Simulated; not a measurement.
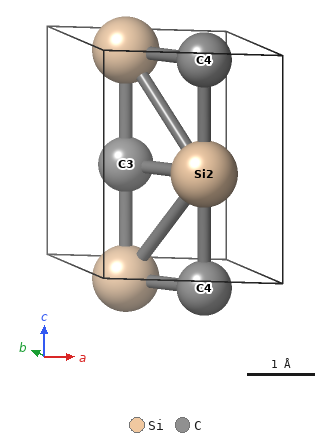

Fig. 1: The input geometry of the first run (ball-and-stick view of the cell of the calculation, seen slightly off an axis; atoms are numbered from 1 in the order of the input). Near neighbours in the crystal (not all of them lie inside the picture): Si has 5 C at 1.60 to 1.74 Å and 6 Si at 2.36 Å; C has 5 Si at 1.60 to 1.74 Å.

**SiC: one change and its effect**

System: SiC (4 atoms in the cell).
Method of the first run: DFT, PBE, norm-conserving pseudopotentials, the program's default files, scalar-relativistic, no spin polarisation.

Text and figures count atoms from 1; the logs count them from 0 in places.

### Input, the first run
```yaml
crystal:
  lattice:
    - [2.7687545667, 0.0, 0.0]
    - [-1.3843772834, 2.3978117916, 0.0]
    - [0.0, 0.0, 3.4803624421]
  atoms:
    - { symbol: Si, position: [0.3333333333, 0.6666666667, -0.0619999896] }
    - { symbol: Si, position: [0.6666666667, 0.3333333333, 0.4380000104] }
    - { symbol: C, position: [0.3333333333, 0.6666666667, 0.4379999896] }
    - { symbol: C, position: [0.6666666667, 0.3333333333, 0.9379999896] }
kpoints:
  mp_grid: { grid: [13, 13, 7] }
scf:
  occupations: { method: fermi_dirac, width: 0.1 }
hamiltonian:
  xc: pbe
  pseudopotentials: { kind: nc }
output:
  forces: true
  stress: true
  eigenvalues: true
```

Launched with:
```bash
dft run input.yaml --threads 1 --pin off --max-ram 3072MiB --backend cpu --events-out ev --progress --plain --runs-dir out
```

Hardware: 1 thread of Intel Xeon (Sapphire Rapids), 64 GiB of memory available, shared host.

### Output, shortened to warnings, some set-up lines, iterations and results (the first run)
```
Basis set: ecut = 1115.666836 eV, 1945 PW (Γ), exchange–correlation on 64×64×80 points (8 copies of the dense FFT grid, shifted against one another)
Symmetry: 24 space group operations
k-points: 84 of 1183
Initial density: superposition of atomic densities (chi_scale 0.1, normalization cell, long waves kept (reshape's long-wave potential 0.00 eV rms))
[...]
SCF iter   1: F=—  HF=-553.002226 eV  |F-HF|=—  |Δ(HF+E_count)|=         —  Δρ=2.88e-1  dr2=1.73e1  ethr=3.10e-3  ⟨swp⟩=6.2  Hψ=7542  notcnv=0
SCF iter   2: F=—  HF=-546.282996 eV  |F-HF|=—  |Δ(HF+E_count)|=    6.72e0  Δρ=4.30e-2  dr2=2.08e-1  ethr=3.10e-3  ⟨swp⟩=4.9  Hψ=3692  notcnv=0
SCF iter   3: F=—  HF=-546.257543 eV  |F-HF|=—  |Δ(HF+E_count)|=   2.55e-2  Δρ=1.94e-2  dr2=3.21e-2  ethr=1.30e-3  ⟨swp⟩=1.2  Hψ=1523  notcnv=0
SCF iter   4: F=—  HF=-546.257563 eV  |F-HF|=—  |Δ(HF+E_count)|=   2.02e-5  Δρ=9.49e-4  dr2=1.21e-4  ethr=2.00e-4  ⟨swp⟩=1.0  Hψ=1008  notcnv=0
SCF iter   5: F=—  HF=-546.257625 eV  |F-HF|=—  |Δ(HF+E_count)|=   6.26e-5  Δρ=2.44e-4  dr2=3.90e-6  ethr=7.56e-7  ⟨swp⟩=2.0  Hψ=1672  notcnv=0
SCF iter   6: F=—  HF=-546.257627 eV  |F-HF|=—  |Δ(HF+E_count)|=   1.58e-6  Δρ=3.83e-5  dr2=1.43e-7  ethr=2.44e-8  ⟨swp⟩=2.6  Hψ=1697  notcnv=0
SCF iter   7: F=-546.257627 eV  HF=-546.257627 eV  |F-HF|=1.93e-9  |Δ(HF+E_count)|=   2.05e-8  Δρ=8.49e-6  dr2=6.25e-9  ethr=6.25e-10  ⟨swp⟩=6.5  Hψ=5978  notcnv=0
SCF 1 converged in 7 iterations: F = -546.257627 eV  dr2 = 6.25e-9
SCF converged after 7 iterations
Free energy (F): -546.257627 eV
Harris-Foulkes:  -546.257627 eV  (|F-HF|=1.93e-9)
Internal energy: -546.255258 eV  (E = F + TS)
E sigma→0 (E₀):  -546.256443 eV
Entropy (-TS):   -0.002368 eV (-0.592 meV/atom)
Fermi energy:    21.468210 eV
--- Per-component energies (eV) ---
  E_band       = 179.166262
  E_kinetic    = 417.152873
  E_local      = -135.591597  (includes V_loc(G=0)·N_el)
  E_nonlocal   = 42.248049
  E_hartree    = 55.916096
  E_xc         = -232.538282
  E_vxc        = -256.474452  (∫ρ·V_xc dr)
  E_ewald      = -693.442397
  E_smearing   = -0.002368  (= −TS)
  E_closure    = 0.000000  (closes the sum)
  Σ components = -546.257627   (vs F -546.257627, Δ=0.00e0)
--- Forces (eV/Å), atoms counted from 1 ---
  atom   1  Si     0.00000000     0.00000000     0.00000000
  atom   2  Si    -0.00000000     0.00000000     0.00000000
  atom   3  C     -0.00000000     0.00000000     0.00000000
  atom   4  C      0.00000000    -0.00000000     0.00000000
  max |Σ_I F_I| component: 3.70e-17 eV/Å
--- Stress (GPa, compression-positive) ---
      318.060029      -0.000000       0.000000
       -0.000000     318.060029       0.000000
        0.000000       0.000000     318.897129
  P = ⅓ Tr σ = 318.3391 GPa (3183.391 kbar)
```

The input of the second run differs as follows (lines with − go, lines with + come):
```diff
-  pseudopotentials: { kind: nc }
+  pseudopotentials: { kind: all_electron, datasets: crystal }
```

How does the second run compare with the first run?

The total energies belong to different models, so their difference says nothing on which is more stable or more accurate. The pressure goes from 318.34 to 318.69 GPa. The number of SCF iterations is the same. The plane waves at Γ go from 1945 to 769. On the same kind of shared host the second run took about 3.4 times as long.

### Output, shortened to warnings, some set-up lines, iterations and results (the second run)
```
Basis set: ecut = 600 eV, 769 PW (Γ), exchange–correlation on 50×50×64 points (8 copies of the dense FFT grid, shifted against one another)
Symmetry: 24 space group operations
k-points: 84 of 1183
Initial density: superposition of atomic densities (neutral atoms: chi_scale 0, normalization atom)
[...]
SCF iter   1: F=—  HF=-17852.846352 eV  |F-HF|=—  |Δ(HF+E_count)|=         —  Δρ=2.97e-1  dr2=1.86e1  ethr=1.00e-1  ⟨swp⟩=2.1  Hψ=8838  notcnv=0
SCF iter   2: F=—  HF=-17846.159088 eV  |F-HF|=—  |Δ(HF+E_count)|=    6.69e0  Δρ=4.23e-2  dr2=2.08e-1  ethr=1.28e-3  ⟨swp⟩=4.0  Hψ=7135  notcnv=0  defer=30
SCF iter   3: F=—  HF=-17846.205255 eV  |F-HF|=—  |Δ(HF+E_count)|=   4.62e-2  Δρ=1.61e-2  dr2=2.28e-2  ethr=1.28e-3  ⟨swp⟩=3.1  Hψ=3006  notcnv=0  defer=35
SCF iter   4: F=—  HF=-17846.222401 eV  |F-HF|=—  |Δ(HF+E_count)|=   1.71e-2  Δρ=1.51e-3  dr2=1.96e-4  ethr=1.42e-4  ⟨swp⟩=2.8  Hψ=3259  notcnv=0  defer=38
SCF iter   5: F=—  HF=-17846.223812 eV  |F-HF|=—  |Δ(HF+E_count)|=   1.41e-3  Δρ=3.33e-4  dr2=1.05e-5  ethr=1.22e-6  ⟨swp⟩=3.3  Hψ=3662  notcnv=0  defer=17
SCF iter   6: F=—  HF=-17846.223785 eV  |F-HF|=—  |Δ(HF+E_count)|=   2.64e-5  Δρ=5.18e-5  dr2=1.31e-7  ethr=6.55e-8  ⟨swp⟩=2.2  Hψ=2153  notcnv=0  defer=4
SCF iter   7: F=-17846.223785 eV  HF=-17846.223785 eV  |F-HF|=9.86e-10  |Δ(HF+E_count)|=   2.63e-7  Δρ=4.60e-6  dr2=1.42e-9  ethr=8.18e-10  ⟨swp⟩=3.0  Hψ=2796  notcnv=0  …
SCF 1 converged in 7 iterations: F = -17846.223785 eV  dr2 = 1.42e-9
  Residual-converged pass: ⟨swp⟩=3.0  Hψ=2531  notcnv=0  max |occ|·‖R‖ = 6.6e-6 eV (tolerance 6.7e-6 eV)  dr2=1.46e-9  dr2_onsite=2.68e-9  max |Δocc| = 1.3e-9
SCF converged after 7 iterations
Free energy (F): -17846.223785 eV
Harris-Foulkes:  -17846.223785 eV  (|F-HF|=9.86e-10)
Internal energy: -17846.221444 eV  (E = F + TS)
E sigma→0 (E₀):  -17846.222615 eV
Entropy (-TS):   -0.002341 eV (-0.585 meV/atom)
Past the cutoff: the bands carry plane waves up to 1.75 times it, of which those up to 1.5 times it add -0.000167 eV an atom, each by itself; the spheres take 0.000066 eV an atom off the energy for waves past 1.75 times it
By the cutoff:   a pressure is off by up to 0.008 GPa (1.2 times the spheres' own share and the shells' term, over an atom's volume, and 0.004 GPa: a bound that held against runs at twice the plane waves)
Past the cutoffs: a stress includes 0.0064 GPa for waves and charges beyond them, in addition to the slope of what the spheres take
In the spheres:  the bands' charges fall short by 8.7e-7 e at most (sound up to 1e-3), those of shells solved beside the bands by 1.9e-7 e (sound up to 5e-4)
Fermi energy:    23.741955 eV
--- Per-component energies (eV) ---
  E_band       = 215.595373
  E_kinetic    = 356.286311
  E_local      = -2789.934669  (includes V_loc(G=0)·N_el)
  E_nonlocal   = 30.891425
  E_hartree    = 1287.996138
  E_xc         = -244.019520
  E_vxc        = -289.957107  (∫ρ·V_xc dr)
  E_paw        = -20285.675157  (= ΣΔE_a)
  E_vpaw       = -6715.435764  (= ΣTr[D̂ρ^β])
  E_ewald      = -3249.518263
  E_smearing   = -0.002341  (= −TS)
  E_closure    = 7047.752291  (closes the sum)
  Σ components = -17846.223785   (vs F -17846.223785, Δ=0.00e0)
  The terms above E_closure are by the made datasets' own strengths, without shells solved beside the bands.
--- Forces (eV/Å), atoms counted from 1 ---
  atom   1  Si     0.00000000    -0.00000000     0.00000000
  atom   2  Si    -0.00000000     0.00000000     0.00000000
  atom   3  C      0.00000000     0.00000000     0.00000000
  atom   4  C     -0.00000000     0.00000000     0.00000000
  max |Σ_I F_I| component: 3.70e-17 eV/Å
--- Stress (GPa, compression-positive) ---
      318.466573      -0.000000       0.000000
       -0.000000     318.466573       0.000000
        0.000000       0.000000     319.134926
  P = ⅓ Tr σ = 318.6894 GPa (3186.894 kbar)
  It holds what live shells' own plane waves past their cutoff add
```

### The two runs side by side

| quantity | the first run | the second run |
| --- | --- | --- |
| outcome | converged | converged |
| free energy per atom (eV) | −136.5644 | −4461.5559 |
| energy per atom, smearing taken to zero (eV) | −136.5641 | −4461.5557 |
| pressure (GPa) | 318.34 | 318.69 |
| largest force (eV/Å) | 0.000 | 0.000 |
| SCF iterations | 7 | 7 |
| irreducible k-points | 84 | 84 |
| plane waves at Γ | 1945 | 769 |
| wall time (shared host) | 3.6 s | 12 s |

For the first run: The cell is under a pressure of 318 GPa at this level, so it is not at its volume of zero pressure. For the second run: The cell is under a pressure of 319 GPa at this level, so it is not at its volume of zero pressure.
